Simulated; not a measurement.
## Geometry relaxation, with input and output: HfC

The run: geometry relaxation of HfC (2 atoms in the cell). Method and program: DFT, PBE, PAW with the program's default frozen-core files, scalar-relativistic, no spin polarisation.

The structure was built on a prototype by a generator; it need not be a known phase. Its volume is 0.62 times that of the source entry. It belongs to a series of runs on one base structure; here: rocksalt relaxed under pressure, PAW files. Figures and captions count atoms from 1; the log counts them from 0 in places.

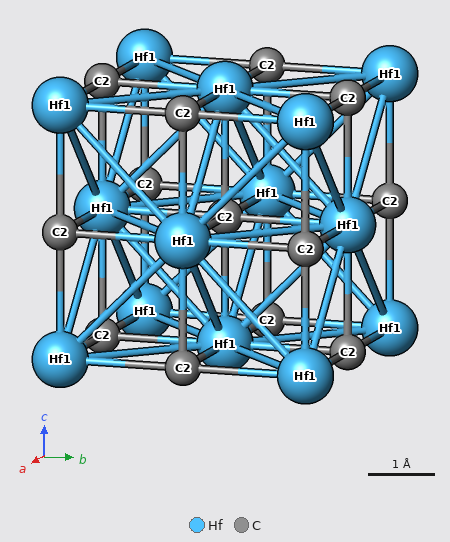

Figure 1. The structure as given in the input (ball-and-stick view of the cell 4 times as large as that of the calculation, set on its symmetry axes, seen slightly off an axis; atoms are numbered from 1 in the order of the input). Near neighbours in the crystal (not all of them lie inside the picture): Hf has 6 C at 1.98 Å and 12 Hf at 2.80 Å; C has 6 Hf at 1.98 Å.

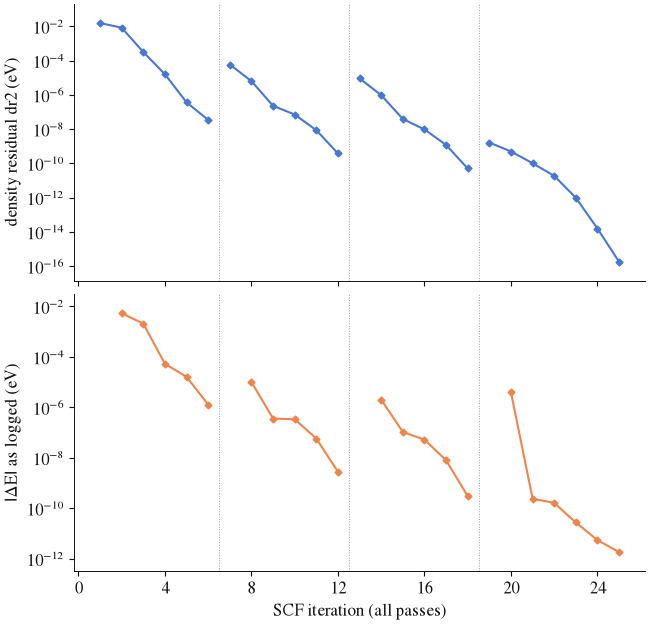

Figure 2. Convergence of the self-consistent field: density residual dr2 and size of the energy change against the SCF iteration. The dotted lines part the SCF passes of the relaxation: geometry steps, rejected trials and re-solves on a re-selected basis. The passes take 6, 6, 6 and 7 iterations.

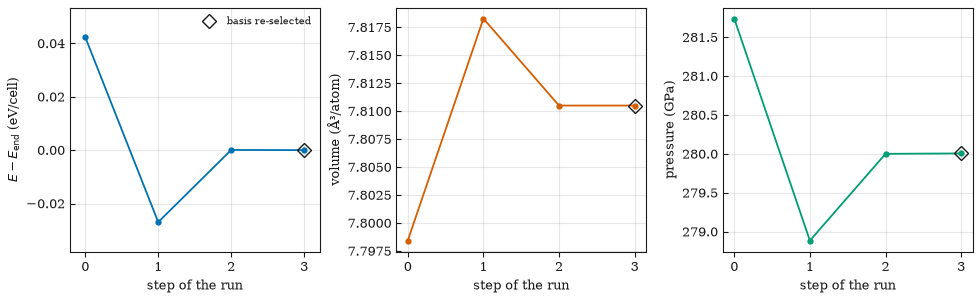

Figure 3. Progress of the relaxation, step by step (the first geometry is step 0 here and step 1 in the log). The atoms keep their places relative to the cell (all moves are under 0.005 Å). The volume changes by +0.2 %, with a = b = c 3.966 → 3.968 Å (+0.1 %). The space group stays Fm-3m (No. 225). After 2 geometry steps the energy has fallen by 42.3 meV per cell of the calculation. All forces vanish by symmetry, so only the cell relaxes. The pressure goes from 281.74 to 280.01 GPa. A last SCF at the same geometry on a re-selected plane-wave basis shifts the energy by −0.1 meV per cell of the calculation.

The input and output of the run follow.

Input
```yaml
crystal:
  lattice:
    - [0.0, 1.9830590233, 1.9830590233]
    - [1.9830590233, 0.0, 1.9830590233]
    - [1.9830590233, 1.9830590233, 0.0]
  atoms:
    - { symbol: Hf, position: [0.0, 0.0, 0.0] }
    - { symbol: C, position: [0.5, 0.5, 0.5] }
kpoints:
  mp_grid: { grid: [18, 18, 18] }
scf:
  occupations: { method: fermi_dirac, width: 0.05 }
hamiltonian:
  xc: pbe
  pseudopotentials: { kind: paw }
output:
  forces: true
  stress: true
  eigenvalues: true
relax:
  f_tol: 0.005
  max_steps: 40
  cell: { p_target: 280.0, stress_tol: 0.14 }
```

Launch command:
```bash
dft run input.yaml --threads 1 --pin off --max-ram 3584MiB --backend cpu --events-out ev --progress --plain --runs-dir out
```

What the program printed
```
Engine: dft, x86_64-unknown-linux-gnu
Pseudopotentials: kind: paw
Pseudopotential: Hf, paw, valence charge 26, recommended cutoff 420 eV (normal), Hf.paw
Pseudopotential: C, paw, valence charge 4, recommended cutoff 420 eV (normal), C.paw
Functional definition: PBE
  parameter kappa = 0.804
  parameter beta = 0.06672455060314922
  exchange = pbe_x(kappa = kappa, mu = beta*pi^2/3)
  correlation = pbe_c(beta = beta)
Crystal: 2 atoms, lattice volume = 15.597 Å³
Basis set: ecut = 420 eV, 307 PW (Γ), exchange–correlation on 40×40×40 points (8 copies of the dense FFT grid, shifted against one another)
Bands: 19, of which v1, the nominal top of the filled ones, is band 15 counted from 1 (14 counted from 0)
Symmetry: 48 space group operations
Space group: Fm-3m (ITA 225), of the structure as read, at distance tolerance 2.5e-5 Å
k-points: 195 of 5832
Non-local potential: Hf, projectors of the file, l = 0: 3, l = 1: 2, l = 2: 2, l = 3: 3
Non-local potential: C, projectors of the file, l = 0: 2, l = 1: 2, l = 2: 1
PAW form: soft (Blöchl's): semilocal exchange-correlation on the pseudo side does not see the compensation charge
PAW one-centre angular grid: Hf, 590 points (default); XC on 64 Gauss nodes
PAW one-centre angular grid: C, 110 points (default); XC on 64 Gauss nodes
Initial density: superposition of atomic densities (neutral atoms: chi_scale 0, normalization atom), corrected by the library's trained network
Initial wavefunctions: pseudopotential atomic-orbital guess
Functional: x = pbe(κ = 0.804, μ = 0.2195149727645171), c = pbe(β = 0.06672455060314922)
SCF iter   1: F=—  HF=-15968.440690 eV  |F-HF|=—  |Δ(HF+E_count)|=         —  Δρ=1.33e-2  dr2=1.56e-2  ethr=1.77e-3  ⟨swp⟩=5.5  Hψ=17515  notcnv=0
preconditioner: auto → none  [metal: Δε(μ)=0.011 eV  Ē_g=20.145 eV  σ=0.050 eV  W_gap=0.06  n_scr=8 (ndim 8)  ℏωp=49.8 eV  f_vac=0.000  D(μ)=0.25/eV (n_scr^D=0)  sad-step TF]
SCF iter   2: F=—  HF=-15968.446070 eV  |F-HF|=—  |Δ(HF+E_count)|=   5.38e-3  Δρ=8.82e-3  dr2=8.29e-3  ethr=5.20e-5  ⟨swp⟩=2.1  Hψ=6990  notcnv=0
SCF iter   3: F=—  HF=-15968.448155 eV  |F-HF|=—  |Δ(HF+E_count)|=   2.09e-3  Δρ=2.01e-3  dr2=3.14e-4  ethr=2.76e-5  ⟨swp⟩=2.0  Hψ=7394  notcnv=0
SCF iter   4: F=—  HF=-15968.448102 eV  |F-HF|=—  |Δ(HF+E_count)|=   5.33e-5  Δρ=4.98e-4  dr2=1.60e-5  ethr=1.05e-6  ⟨swp⟩=2.7  Hψ=8544  notcnv=0
SCF iter   5: F=—  HF=-15968.448118 eV  |F-HF|=—  |Δ(HF+E_count)|=   1.63e-5  Δρ=9.19e-5  dr2=3.62e-7  ethr=5.32e-8  ⟨swp⟩=2.0  Hψ=6694  notcnv=0
SCF iter   6: F=-15968.448119 eV  HF=-15968.448119 eV  |F-HF|=8.92e-8  |Δ(HF+E_count)|=   1.28e-6  Δρ=2.86e-5  dr2=3.47e-8  ethr=3.33e-10  ⟨swp⟩=6.6  Hψ=19314  notcnv=0
SCF 1 converged in 6 iterations: F = -15968.448119 eV  dr2 = 3.47e-8
  greatest PAW one-centre occupation: 0.998 electrons in one spin orbital (limit 2), on the Hf atom at site 0 (counted from 0), in its partial waves of l = 0
relax step   1: F+E_penalty+E_count = -15968.44811931 eV  Δ(F+E_penalty+E_count) = +0.000e0 eV  max|allowed force component| = 5.851e-30 eV/Å  Δτ_max = 0.0000 Å  P = +281.739 GPa  Ω = 15.597 Å³  (6 SCF iters, dr2 threshold 1.00e-7 eV, accepted)
Crystal: 2 atoms, lattice volume = 15.637 Å³
Initial density: handed on by an earlier stage of this run
Initial wavefunctions: those handed on with the density
iter 1 solved again at ethr=2.13e-7 eV; its pass at ethr=3.10e-3 eV (dr2=6.38e-5 eV) is discarded
SCF iter   1: F=—  HF=-15968.517453 eV  |F-HF|=—  |Δ(HF+E_count)|=         —  Δρ=6.09e-4  dr2=5.89e-5  ethr=2.13e-7  ⟨swp⟩=2.0  Hψ=18848  notcnv=0
preconditioner: auto → none  [metal: Δε(μ)=0.022 eV  Ē_g=20.124 eV  σ=0.050 eV  W_gap=0.11  n_scr=8 (ndim 8)  ℏωp=49.7 eV  f_vac=0.000  D(μ)=0.22/eV (n_scr^D=0)]
SCF iter   2: F=—  HF=-15968.517443 eV  |F-HF|=—  |Δ(HF+E_count)|=   1.00e-5  Δρ=2.08e-4  dr2=6.30e-6  ethr=1.96e-7  ⟨swp⟩=2.2  Hψ=5780  notcnv=0
SCF iter   3: F=—  HF=-15968.517443 eV  |F-HF|=—  |Δ(HF+E_count)|=   3.61e-7  Δρ=3.80e-5  dr2=2.28e-7  ethr=2.10e-8  ⟨swp⟩=2.0  Hψ=5852  notcnv=0
iter 4 did not close the SCF: its close was put off for the readings that it lacked (scf_convergence_deferred on its scf_iter line)
SCF iter   4: F=-15968.517442 eV  HF=-15968.517442 eV  |F-HF|=5.75e-8  |Δ(HF+E_count)|=   3.35e-7  Δρ=3.56e-5  dr2=7.11e-8  ethr=7.59e-10  ⟨swp⟩=2.1  Hψ=6737  notcnv=0
iter 5 did not close the SCF: its close was put off for the readings that it lacked (scf_convergence_deferred on its scf_iter line)
SCF iter   5: F=-15968.517442 eV  HF=-15968.517442 eV  |F-HF|=2.46e-9  |Δ(HF+E_count)|=   5.81e-8  Δρ=1.13e-5  dr2=8.61e-9  ethr=2.37e-10  ⟨swp⟩=2.0  Hψ=3977  notcnv=0
SCF iter   6: F=-15968.517442 eV  HF=-15968.517442 eV  |F-HF|=3.09e-11  |Δ(HF+E_count)|=   2.78e-9  Δρ=2.32e-6  dr2=3.82e-10  ethr=2.87e-11  ⟨swp⟩=2.6  Hψ=11877  notcnv=0
SCF 2 converged in 6 iterations: F = -15968.517442 eV  dr2 = 3.82e-10
relax step   2: F+E_penalty+E_count = -15968.51744229 eV  Δ(F+E_penalty+E_count) = -6.932e-2 eV  max|allowed force component| = 1.604e-29 eV/Å  Δτ_max = 0.0000 Å  P = +278.885 GPa  Ω = 15.637 Å³  energy of the carried Pulay correction = -1.178e-4 eV  (6 SCF iters, dr2 threshold 2.00e-7 eV, accepted)
Crystal: 2 atoms, lattice volume = 15.621 Å³
iter 1 solved again at ethr=3.25e-8 eV; its pass at ethr=3.10e-3 eV (dr2=9.75e-6 eV) is discarded
SCF iter   1: F=—  HF=-15968.490398 eV  |F-HF|=—  |Δ(HF+E_count)|=         —  Δρ=2.39e-4  dr2=9.05e-6  ethr=3.25e-8  ⟨swp⟩=2.0  Hψ=18867  notcnv=0
preconditioner: auto → none  [metal: Δε(μ)=0.022 eV  Ē_g=20.123 eV  σ=0.050 eV  W_gap=0.11  n_scr=8 (ndim 8)  ℏωp=49.7 eV  f_vac=0.000  D(μ)=0.22/eV (n_scr^D=0)]
SCF iter   2: F=—  HF=-15968.490400 eV  |F-HF|=—  |Δ(HF+E_count)|=   2.02e-6  Δρ=8.09e-5  dr2=9.63e-7  ethr=3.02e-8  ⟨swp⟩=2.3  Hψ=6029  notcnv=0
SCF iter   3: F=—  HF=-15968.490400 eV  |F-HF|=—  |Δ(HF+E_count)|=   1.06e-7  Δρ=1.56e-5  dr2=3.89e-8  ethr=3.21e-9  ⟨swp⟩=2.0  Hψ=5847  notcnv=0
iter 4 did not close the SCF: its close was put off for the readings that it lacked (scf_convergence_deferred on its scf_iter line)
SCF iter   4: F=-15968.490400 eV  HF=-15968.490400 eV  |F-HF|=7.80e-9  |Δ(HF+E_count)|=   5.22e-8  Δρ=1.32e-5  dr2=9.61e-9  ethr=1.30e-10  ⟨swp⟩=2.0  Hψ=6669  notcnv=0
iter 5 did not close the SCF: its close was put off for the readings that it lacked (scf_convergence_deferred on its scf_iter line)
SCF iter   5: F=-15968.490400 eV  HF=-15968.490400 eV  |F-HF|=1.64e-10  |Δ(HF+E_count)|=   7.98e-9  Δρ=4.13e-6  dr2=1.19e-9  ethr=3.20e-11  ⟨swp⟩=3.0  Hψ=6031  notcnv=0
SCF iter   6: F=-15968.490400 eV  HF=-15968.490400 eV  |F-HF|=1.46e-11  |Δ(HF+E_count)|=  3.02e-10  Δρ=8.15e-7  dr2=5.03e-11  ethr=3.98e-12  ⟨swp⟩=2.3  Hψ=10021  notcnv=0
SCF 3 converged in 6 iterations: F = -15968.490400 eV  dr2 = 5.03e-11
relax step   3: F+E_penalty+E_count = -15968.49040026 eV  Δ(F+E_penalty+E_count) = +2.704e-2 eV  max|allowed force component| = 4.043e-30 eV/Å  Δτ_max = 0.0000 Å  P = +280.001 GPa  Ω = 15.621 Å³  energy of the carried Pulay correction = -7.173e-5 eV  (6 SCF iters, dr2 threshold 2.00e-7 eV, accepted)
Initial wavefunctions: pseudopotential atomic-orbital guess (no wavefunctions were taken with the density)
iter 1 solved again at ethr=3.05e-9 eV; its pass at ethr=3.10e-3 eV (dr2=9.14e-7 eV) is discarded
SCF iter   1: F=—  HF=-15968.490465 eV  |F-HF|=—  |Δ(HF+E_count)|=         —  Δρ=8.45e-6  dr2=1.65e-9  ethr=3.05e-9  ⟨swp⟩=4.3  Hψ=30998  notcnv=0
preconditioner: auto → none  [metal: Δε(μ)=0.022 eV  Ē_g=20.125 eV  σ=0.050 eV  W_gap=0.11  n_scr=8 (ndim 8)  ℏωp=49.7 eV  f_vac=0.000  D(μ)=0.22/eV (n_scr^D=0)]
SCF iter   2: F=—  HF=-15968.490469 eV  |F-HF|=—  |Δ(HF+E_count)|=   3.97e-6  Δρ=4.20e-6  dr2=4.93e-10  ethr=5.51e-12  ⟨swp⟩=2.5  Hψ=7212  notcnv=0
iter 3 did not close the SCF: its close was put off for the readings that it lacked (scf_convergence_deferred on its scf_iter line)
SCF iter   3: F=-15968.490469 eV  HF=-15968.490469 eV  |F-HF|=1.67e-10  |Δ(HF+E_count)|=  2.40e-10  Δρ=2.35e-6  dr2=1.02e-10  ethr=1.64e-12  ⟨swp⟩=2.0  Hψ=6599  notcnv=0
iter 4 did not close the SCF: its close was put off for the readings that it lacked (scf_convergence_deferred on its scf_iter line)
SCF iter   4: F=-15968.490469 eV  HF=-15968.490469 eV  |F-HF|=2.36e-11  |Δ(HF+E_count)|=  1.62e-10  Δρ=9.89e-7  dr2=1.87e-11  ethr=1.00e-12  ⟨swp⟩=1.0  Hψ=3705  notcnv=0
iter 5 did not close the SCF: its close was put off for the readings that it lacked (scf_convergence_deferred on its scf_iter line)
SCF iter   5: F=-15968.490469 eV  HF=-15968.490469 eV  |F-HF|=5.46e-12  |Δ(HF+E_count)|=  2.73e-11  Δρ=2.30e-7  dr2=9.83e-13  ethr=1.00e-12  ⟨swp⟩=1.0  Hψ=3705  notcnv=0
iter 6 did not close the SCF: its close was put off for the readings that it lacked (scf_convergence_deferred on its scf_iter line)
SCF iter   6: F=-15968.490469 eV  HF=-15968.490469 eV  |F-HF|=1.82e-12  |Δ(HF+E_count)|=  5.46e-12  Δρ=2.77e-8  dr2=1.57e-14  ethr=1.00e-12  ⟨swp⟩=1.0  Hψ=3705  notcnv=0
SCF iter   7: F=-15968.490469 eV  HF=-15968.490469 eV  |F-HF|=0.00e0  |Δ(HF+E_count)|=  1.82e-12  Δρ=2.64e-9  dr2=1.79e-16  ethr=1.00e-12  ⟨swp⟩=2.4  Hψ=10274  notcnv=0
SCF 4 converged in 7 iterations: F = -15968.490469 eV  dr2 = 1.79e-16
relax step   4: F+E_penalty+E_count = -15968.49046887 eV  Δ(F+E_penalty+E_count) = -6.861e-5 eV  max|allowed force component| = 2.597e-30 eV/Å  Δτ_max = 0.0000 Å  P = +280.006 GPa  Ω = 15.621 Å³  stress off target by 5.80e-3 GPa  SCF on the basis re-selected at this cell (its energy is not comparable with the rows above)  (7 SCF iters)
basis re-selected at this cell: Δ(F+E_penalty+E_count) = -6.861e-5 eV, ΔP = +0.005 GPa vs the last step (what re-selecting the basis moved, of the pressure what is left beyond the Pulay correction that the steps carried, after the strain that the cell walked since its last selection, with what the two solves' SCF thresholds leave and, on support functions, any second-order correction that the steps lacked; it is no measure of the basis error at this ecutwfc). This SCF's stress stands 5.80e-3 GPa from its target on what of the cell is left free (relax.cell.stress_tol is 1.40e-1 GPa) and its largest allowed force component is 2.60e-30 eV/Å (relax.f_tol is 5.00e-3 eV/Å): within both
SCF converged after 7 iterations
Free energy (F): -15968.490469 eV
Harris-Foulkes:  -15968.490469 eV  (|F-HF|=0.00e0)
Internal energy: -15968.488689 eV  (E = F + TS)
E sigma→0 (E₀):  -15968.489579 eV
Entropy (-TS):   -0.001780 eV (-0.890 meV/atom)
Fermi energy:    33.320600 eV
--- Per-component energies (eV) ---
  E_band       = 521.391269
  E_kinetic    = 562.980441
  E_local      = -3628.499247  (includes V_loc(G=0)·N_el)
  E_nonlocal   = -1207.778075
  E_hartree    = 1877.577738
  E_xc         = -364.548995
  E_vxc        = -347.428666  (∫ρ·V_xc dr)
  E_paw        = -7040.382422  (= ΣΔE_a)
  E_vpaw       = 1386.961332  (= ΣTr[D̂ρ^β])
  E_aug_tail   = 0.000008  (compensation charges beyond the density's cutoff)
  E_ewald      = -6167.838137
  E_smearing   = -0.001780  (= −TS)
  E_closure    = -0.000000  (closes the sum)
  Σ components = -15968.490469   (vs F -15968.490469, Δ=0.00e0)
--- Forces (eV/Å), atoms counted from 1 ---
  atom   1  Hf    -0.00000000     0.00000000     0.00000000
  atom   2  C      0.00000000    -0.00000000    -0.00000000
  max |Σ_I F_I| component: 2.70e-30 eV/Å
--- Stress (GPa, compression-positive) ---
      280.005800      -0.000000      -0.000000
       -0.000000     280.005800      -0.000000
       -0.000000      -0.000000     280.005800
  P = ⅓ Tr σ = 280.0058 GPa (2800.058 kbar)
--- Band table (eV; the first three rows and the last of 195) ---
  k-point 0: bands = ["-26.8863", "5.2171", "5.2171", "5.2171", "18.5883", "23.2985", "23.2985", "23.2985", "23.4286", "23.7699", "23.7699", "23.7699", "34.0061", "34.0061", "34.0061", "34.6227", "34.6227", "34.6227", "37.6489"]
  k-point 1: bands = ["-26.8761", "5.0925", "5.2091", "5.2091", "18.7677", "23.2954", "23.3052", "23.3052", "23.4329", "23.7617", "23.7617", "23.7702", "33.2128", "33.6026", "33.6026", "34.5438", "34.5438", "35.2369", "38.4036"]
  k-point 2: bands = ["-26.8464", "4.7482", "5.1864", "5.1864", "19.2713", "23.2871", "23.3256", "23.3256", "23.4459", "23.7392", "23.7392", "23.7710", "32.0969", "32.5261", "32.5261", "34.8806", "34.8806", "35.8816", "39.9560"]
  k-point 194: bands = ["-26.4165", "3.0694", "3.3637", "4.0000", "21.5827", "23.4134", "23.5335", "23.5451", "23.6222", "23.6276", "23.7082", "23.8931", "28.8743", "30.1255", "30.7105", "37.3838", "39.0074", "44.0572", "45.3836"]
--- Relaxed structure (3 steps of the walk, 3 accepted, 1 SCFs on fresh bases) ---
  F+E_penalty+E_count = -15968.49046887 eV   max|allowed force component| = 2.597e-30 eV/Å   (the final SCF, on the basis selected at the relaxed cell)
  cell:  # Å, volume = 15.6210 Å³
    - [-5.43149740479217e-34, 1.984082399937643, 1.984082399937643]
    - [1.984082399937643, -1.2310249649201216e-33, 1.984082399937643]
    - [1.984082399937643, 1.984082399937643, -2.8024546180925743e-34]
  atoms:
    - { symbol: Hf, position: [-4.426002646905928e-37, 3.793716554487678e-37, 3.793716554489907e-37] }
    - { symbol: C, position: [0.5, 0.5, 0.5] }
```

Trajectory as extended XYZ (Å, eV, eV/Å), 4 frames, from step=1 to step=4
```
2
Lattice="0.0000 1.9831 1.9831 1.9831 0.0000 1.9831 1.9831 1.9831 0.0000" Properties=species:S:1:pos:R:3:forces:R:3 step=1 energy=-15968.44812 pressure_GPa=281.74
Hf    0.0000    0.0000    0.0000    0.0000   0.0000   0.0000
C     1.9831    1.9831    1.9831    0.0000   0.0000   0.0000
2
Lattice="0.0000 1.9847 1.9847 1.9847 0.0000 1.9847 1.9847 1.9847 0.0000" Properties=species:S:1:pos:R:3:forces:R:3 step=2 energy=-15968.51744 pressure_GPa=278.88
Hf    0.0000    0.0000    0.0000    0.0000   0.0000   0.0000
C     1.9847    1.9847    1.9847    0.0000   0.0000   0.0000
2
Lattice="0.0000 1.9841 1.9841 1.9841 0.0000 1.9841 1.9841 1.9841 0.0000" Properties=species:S:1:pos:R:3:forces:R:3 step=3 energy=-15968.49040 pressure_GPa=280.00
Hf    0.0000    0.0000    0.0000    0.0000   0.0000   0.0000
C     1.9841    1.9841    1.9841    0.0000   0.0000   0.0000
2
Lattice="0.0000 1.9841 1.9841 1.9841 0.0000 1.9841 1.9841 1.9841 0.0000" Properties=species:S:1:pos:R:3:forces:R:3 step=4 energy=-15968.49047 pressure_GPa=280.01
Hf    0.0000    0.0000    0.0000    0.0000   0.0000   0.0000
C     1.9841    1.9841    1.9841    0.0000   0.0000   0.0000
```

Results in brief

| quantity | value |
| --- | --- |
| outcome | converged |
| space group (tolerance 0.01 Å) | Fm-3m (225) |
| electrons treated | 30 |
| free energy | −15968.4905 eV |
| Fermi energy | 33.321 eV |
| pressure | 280.01 GPa |
| final volume | 15.62 Å³ |
| largest force (length of the vector) at the end | under 0.001 eV/Å |
| final cell | a = 2.806 Å, b = 2.806 Å, c = 2.806 Å, α = 60.00°, β = 60.00°, γ = 60.00° |
| hardware | 1 thread of Intel Xeon (Sapphire Rapids), 64 GiB of memory available, shared host |
| wall time | 11 s |
| peak memory | 0.41 GiB |

Spin–orbit coupling is left out, which matters for Hf. The cell was relaxed to the target pressure of the input; what is minimised is then the enthalpy E + pV.
